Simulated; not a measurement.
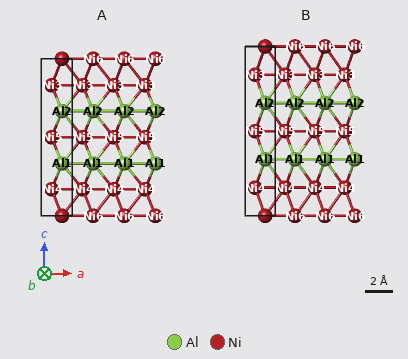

Two geometries of solid AlNi$_{2}$ (a generated structure, set up in P-6m2), drawn at one scale. One is the start of a relaxation, the other its converged end. Style: ball-and-stick. Shown: the cell of the calculation, repeated 4 × 1 × 1 with one cell outlined, along the b axis.

All numbers below come from an electronic-structure code, DFT PBE, scalar-relativistic, plane waves, PAW. (plane-wave cutoff 420 eV; k-point mesh 18 × 18 × 4; occupations gaussian; smearing width 0.1 eV; collinear spin; cell and atoms relaxed; force threshold 0.01 eV/Å; at most 80 steps)

### Which of the two is the end point?

Structure A is the relaxed one. The energy falls by 70.4 meV per atom in 5 accepted moves (8 points after the start). Largest force component: 0.26 eV/Å at the start, 0.00011 eV/Å at the end. Pressure: 0.95 GPa at the start and 0.00 GPa at the end. The line search rejected the trial step at point 3 of the run, counted from 0. The SCF was repeated twice at an unchanged geometry on a basis and grid sized afresh for the cell, which shifted the energy by 0.2 meV per atom at most. The largest moves relative to the cell, 0.029 Å, are those of Ni3 and Ni4. Ni4 goes along +c. By element the largest moves are Ni 0.029 Å, Al 0.001 Å. The drawn cell changes as follows: a = b 2.562 → 2.669 Å (+4.2 %), c 12.566 → 11.657 Å (−7.2 %); the volume changes by +0.7 %. Some distances before and after: Ni3–Ni3 2.562 → 2.669 Å, Al1–Al1 2.562 → 2.669 Å, Al1–Ni4 2.564 → 2.457 Å, Al1–Ni5 2.564 → 2.480 Å. The space group stays P-6m2 (No. 187). The run took 25 min on 1 thread of Arm Neoverse V1, with other jobs on the host, peak memory 0.76 GiB.
